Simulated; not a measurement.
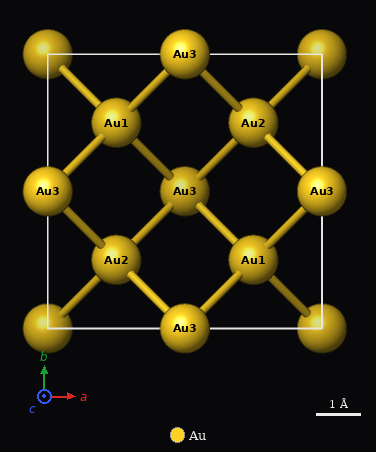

This is the input geometry for a relaxation of solid Au (a generated structure, set up in Fm-3m) (coarse preliminary run). The picture is a ball-and-stick view of the conventional cell (4 times the calculation's cell), seen along the c axis. Lengths and directions refer to the drawn axes.

All numbers below come from DFT PBE, scalar-relativistic, plane waves, PAW.

The input:
```yaml
crystal:
  lattice:
    - [0.0, 3.11671577, 3.11671577]
    - [3.11671577, 0.0, 3.11671577]
    - [3.11671577, 3.11671577, 0.0]
  atoms:
    - { symbol: Au, position: [0.25, 0.25, 0.25] }
    - { symbol: Au, position: [0.75, 0.75, 0.75] }
    - { symbol: Au, position: [0.5, 0.5, 0.5] }
basis:
  ecutwfc: 420
kpoints:
  mp_grid: { grid: [6, 6, 6] }
hamiltonian:
  xc: pbe
scf:
  occupations: { method: gaussian, width: 0.1 }
  lower_state_search: "off"
output:
  forces: true
  stress: true
  eigenvalues: true
relax:
  adjacent_minimum: "off"
  f_tol: 0.04
  max_steps: 70
  cell: { stress_tol: 0.4 }
```

Run as
```bash
dft run input.yaml --threads 1 --pin off --max-ram 2560MiB --backend cpu --events-out ev --progress --plain --runs-dir out
```

Where does the relaxation end?

The energy falls by 29.3 meV per atom in 1 accepted move (3 points after the start). All forces vanish by symmetry, so only the cell relaxes. Pressure: 7.56 GPa at the start and −0.29 GPa at the end. The line search rejected the trial step at point 1 of the run, counted from 0. At 1 point the geometry stayed and the basis and grid were re-selected for the new cell (energy shift of 0.4 meV per atom at most each time). No atom moves by more than 0.005 Å relative to the cell. Cell: a = b = c 6.233 → 6.374 Å (+2.3 %). Volume +6.9 %. Among the contacts that change: Au1–Au3 2.699 → 2.760 Å. The space group stays Fm-3m (No. 225). The run took 16 s on 1 thread of Intel(R) Xeon(R) Processor @ 2.50GHz (Skylake/Cascade Lake), with other jobs on the host, peak memory 0.36 GiB.

History of the run:

```csv
step,"E − E(0), meV/atom","pressure, GPa","volume, Å³/atom",note
0,0.00,7.56,20.184,
1,2.53,-5.73,23.127,rejected
2,-28.89,-0.27,21.585,
3,-29.27,-0.29,21.585,"same geometry, new basis"
```

Final geometry:

```
Au
1.0
     0.00000    3.18725    3.18725
     3.18725    0.00000    3.18725
     3.18725    3.18725    0.00000
Au
3
Direct
  0.25000 0.25000 0.25000
  0.75000 0.75000 0.75000
  0.50000 0.50000 0.50000
```

The end point in the same view:

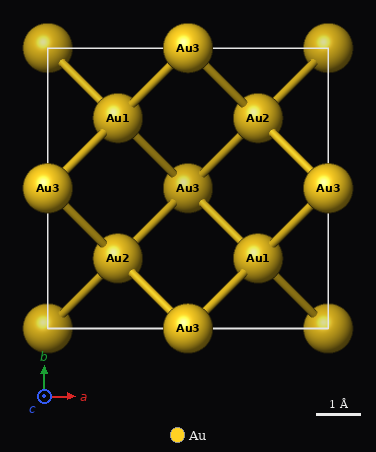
